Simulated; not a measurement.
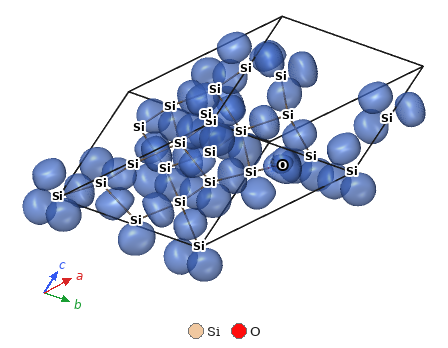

The picture shows: Si16O (cell with a defect). Isosurface of the ELF at 0.75 (blue), seen at an oblique angle. Only the valence region is drawn (cores and ρ < 0.01 e/Å³ removed). Sticks mark near contacts.

PAW files of the earlier set (soft_1); the program warned that a starting moment wasn't kept; spin-polarised, but the moments vanished.

These are results of DFT r2SCAN, scalar-relativistic, plane waves, PAW, not measurements.

Core electrons are frozen (PAW), and the valence fields are smoothed inside the atomic spheres.

```
CELL_PARAMETERS angstrom
0.00000 5.43000 5.43000
5.43000 0.00000 5.43000
5.43000 5.43000 0.00000
ATOMIC_POSITIONS crystal
Si 0.99549 0.99368 0.01452
Si 0.07456 0.14871 0.15282
Si 0.98369 0.99792 0.52677
Si 0.12210 0.12082 0.63971
Si 0.04421 0.50555 0.99543
Si 0.16893 0.61786 0.12818
Si 0.01269 0.49488 0.50170
Si 0.13133 0.62199 0.62978
Si 0.44486 0.03571 0.02118
Si 0.61975 0.12145 0.13557
Si 0.49651 0.99850 0.51039
Si 0.60820 0.12371 0.64769
Si 0.53894 0.49349 0.99699
Si 0.57509 0.66535 0.14691
Si 0.50003 0.49716 0.51122
Si 0.63719 0.62443 0.62272
O 0.80988 0.68537 0.06061
```

Describe the localisation domains.

Answer. At this value the surface marks out 31 regions between bonded Si–Si atoms (shared pairs) and one region on O in which the atom's valence shell and bonds are merged, counted in one cell of 17 atoms. Any copies at cell faces, edges or corners count once.

Values along some short contacts:
Si–O (1.64 Å): the ELF peaks at about 0.85 between the atoms, as expected for a shared but strongly polarised pair. Si–Si (2.31 Å): the ELF peaks at about 1 between the atoms; a covalent bond.

Does the calculation make it a metal, or give it a gap?

Answer. It is gapped, with a Kohn–Sham gap of 0.68 eV on the k-point mesh, an upper bound to the gap of this method.

Time and hardware: a run of the r2SCAN relaxation behind this (17 atoms in its input) needed 18 min of wall time on 4 threads of Arm Neoverse N1, with a peak memory of 1.8 GiB. The command was `dft run input.yaml --threads 4 --pin off --max-ram 10240MiB --backend cpu --events-out ev --progress --plain --runs-dir out`. The host was shared, so the time is rough. The program was a development build.
